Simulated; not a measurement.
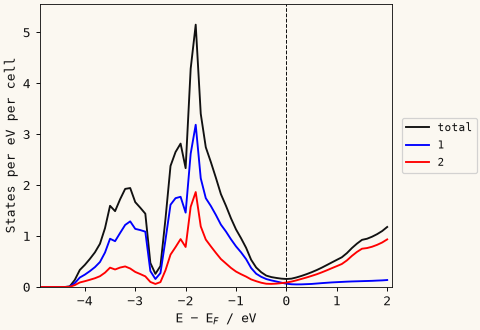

Density of states. Energies are counted from the Fermi level. The partial curves are projected on Löwdin-orthogonalised atomic shells.

System: YAs, space group Fm-3m (No. 225), 2 atoms in the cell, rocksalt type.

Level of theory: DFT PBE, spin-orbit coupling, plane waves, PAW, 10×10×10 k mesh, 420 eV cutoff, Gaussian smearing of 0.05 eV.

**The numbered curves are projections. Which is which? The candidates: As 4p, Y 4d.**

1 is As 4p; 2 is Y 4d.

**Metal or insulator, and how many states lie at the Fermi level?**

It is a metal. The density of states at the Fermi level is about 0.17 per eV and cell (mean within 0.25 eV), or 0.085 per atom.

Run time: the PBE single point with spin-orbit coupling behind this (2 atoms in its input) took 9.4 s of wall time on 2 threads of Arm Neoverse V2, with a peak memory of 0.51 GiB. The host was shared with other jobs. The program was a development build.
